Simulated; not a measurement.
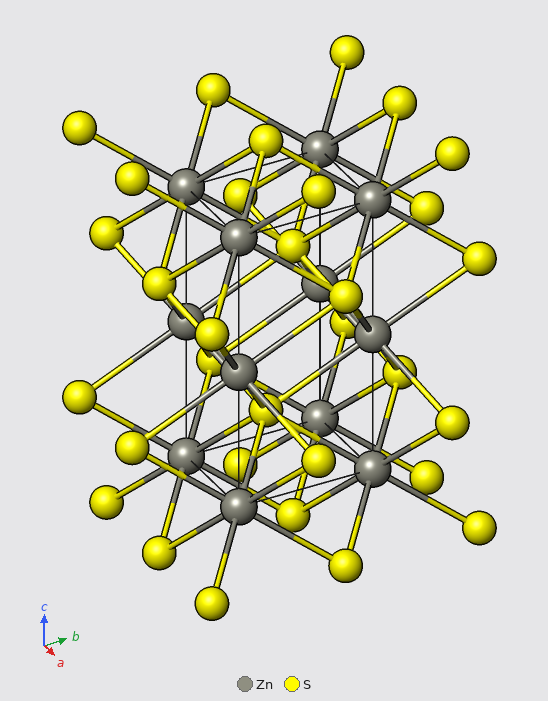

The figure gives a ball-and-stick picture of the atoms, viewed slightly off an axis. Lines trace the edges of the conventional unit cell. Bonded atoms from the next cells complete the picture. Cell: a = 3.62 Å, b = 3.62 Å, c = 5.27 Å, α = 90.00°, β = 90.00°, γ = 120.00°.

Where the cell comes from: a generated cell, made by putting these elements into a known structure type (the compound may or may not exist in this form). No relaxation was applied. An electronic-structure calculation with the program was run on it.

Characterise what is shown.

The structure is one of ZnS. The symmetry is that of P6_3/mmc (No. 194), on a primitive hexagonal lattice. Type of structure: nickel arsenide (NiAs) type. It has 4 atoms to the cell (2 Zn, 2 S). Each Zn atom is coordinated by six S in an octahedral arrangement at about 2.5 Å. S is linked to six Zn in a distorted trigonal prismatic arrangement at about 2.5 Å. Some metal-metal contacts may not be counted. The bonds build a three-dimensional framework.

The calculation used DFT, PAW plane waves, PBE, with an energy cutoff of 420 eV, k-points about 0.25 Å⁻¹ apart, Gaussian smearing of 0.021 eV, no spin polarisation.

What does the calculation say: metal or gapped?

A semiconductor at this level, with a gap of 1.01 eV on the k-mesh.

What net charge does each kind of atom have (Bader)?

Zn +0.92 e; S -0.92 e.

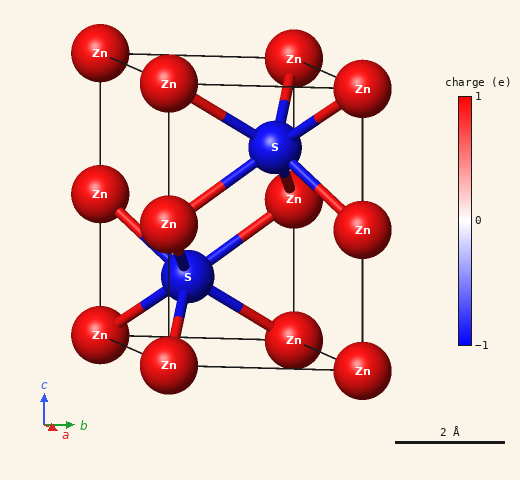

The atoms coloured by those charges. The run's cell of 4 atoms is drawn, so axes and origin can differ from the first picture.

Is this the relaxed geometry?

No. All forces vanish to within 0.01 eV/Å. The pressure is 14.2 GPa, so the cell would expand. The stress isn't hydrostatic: its largest component is 23.1 GPa in size.

Time and hardware: the run behind this (4 atoms in its input) took 30 s of wall time on one thread (processor not recorded). The program was a development build.
